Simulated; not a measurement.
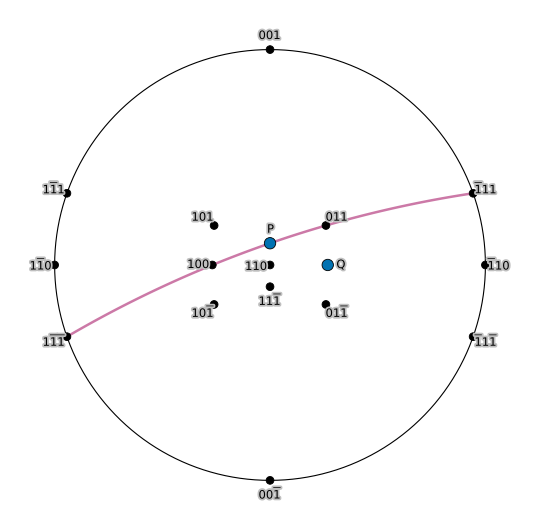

Stereographic projection of plane normals (upper hemisphere) centred on (1 1 0). Crystal: ThP, the geometry relaxed at fixed volume with DFT PBEsol, scalar-relativistic, plane waves, PAW; the starting structure was generated, so it need not be a known form of this composition. Symmetry computed with spglib at a tolerance of 0.002 Å; standard conventional cell.

a = 4.106 Å, b = 4.106 Å, c = 10.070 Å, α = 90.00°, β = 90.00°, γ = 120.00°.

Question: Index the poles marked P, Q.

Answer: P is (1 1 1), in four indices (1 1 −2 1), 11.5° from the centre; Q is (0 1 0), in four indices (0 1 −1 0), 30.0° from the centre.

Question: Which zone does the coloured great circle trace?

Answer: The zone [0 1 −1]: its poles satisfy k − l = 0.

Question: What is the angle between the normals of (1 0 −1) and (0 1 1), and what are their d_hkl = 1/|g|?

Answer: 70.5°; d = 3.353 Å and 3.353 Å.

Run time: a run of the PBEsol fixed-volume relaxation behind this (2 atoms in its input) took 3 s of wall time on 4 threads of Arm Neoverse V1. The host was shared, and the program was a development build.
